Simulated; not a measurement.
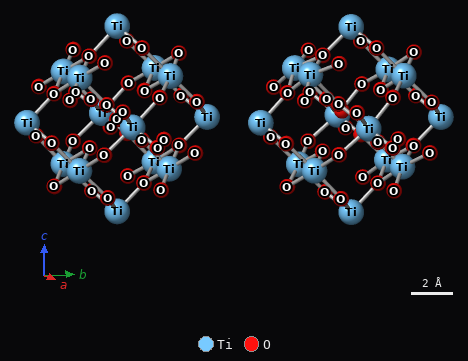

Two geometries of a defect cell of composition Ti23O49 (cell charge +3), drawn at one scale. One is the start of a relaxation, the other its converged end. A ball-and-stick model of the atoms within 5.0 Å of the atom that moves most (axes of the cell of the calculation, reduced to other axes (origin shifted)), seen slightly off an axis. Lengths and directions refer to the drawn axes.

These are results of DFT, PBEsol, PAW, plane waves, not measurements. Set-up: plane-wave cutoff 420 eV; k-point mesh 1 × 1 × 1; mesh shifted by (0.25, 0.25, 0.25); collinear spin; atoms relaxed in a fixed cell; force threshold 0.03 eV/Å; at most 80 steps.

> Which of the two is the end point?

The right one is the relaxed one. After 12 geometry steps the energy has fallen by 3.885 eV per cell of the calculation. The largest force component goes from 1 to 0.023 eV/Å. The largest move is that of an O atom, 0.63 Å along [0 −1 1]. By element the largest moves are O 0.63 Å, Ti 0.26 Å. The lattice vectors keep their values. Some distances before and after: O–O 1.939 → 1.298 Å, O–Ti 1.957 → 2.352 Å, O–Ti 1.984 → 2.355 Å, O–Ti 1.961 → 2.196 Å. New near contacts form, among them: O–O (1.93 → 1.30 Å), O–O (1.94 → 1.30 Å). Bond angles that change, for instance: Ti–O–Ti 132.9° → 119.4°, Ti–O–Ti 130.4° → 119.3°, Ti–O–Ti 96.2° → 103.5°. The program noted that the starting moments weren't kept. Cost: 19 s on 1 × NVIDIA GB200 with 8 threads of Arm Neoverse-V2, peak memory 1.9 GiB.

Limits of the set-up: the cell is charged, on a uniform background, and energies carry no finite-size correction.
